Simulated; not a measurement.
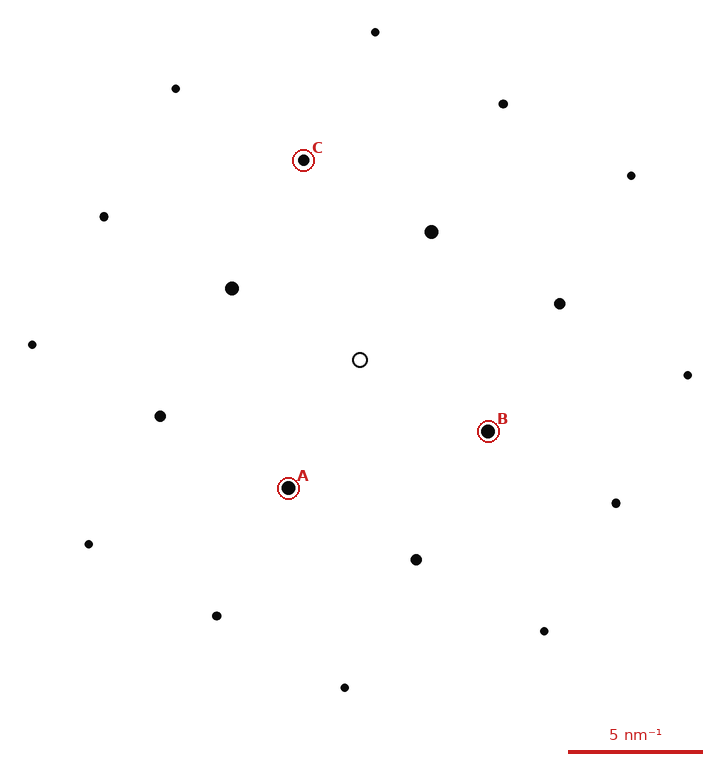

Computed electron diffraction pattern, 200 kV, single scattering only, B = 0.5 Å². The zone axis points towards the electron source and the pattern is seen from the source side.

Crystal: Ni, space group Fd-3m (No. 227), a = 5.14 Å. Structure: the input geometry of an electronic-structure calculation (not necessarily at equilibrium); the starting structure was generated, so it need not be a known form of this composition.

Spot A is indexed -2 -2 0 and spot B 2 -2 0.

Q: Give hkl for C.

A: C = −A − B = 0 4 0 (d = 1.286 Å).

Q: Find the zone axis.

A: The cross product of A and B is parallel to [001]; every spot obeys hu + kv + lw = 0.

Q: What are the spacings of A and B and the angle between them?

A: d(A) = 1.818 Å, d(B) = 1.818 Å, and the angle is 90.0°.

Cost: the run behind this (2 atoms in its input) took 4.2 s (wall time) on 2 threads (processor not recorded). The program was a development build.
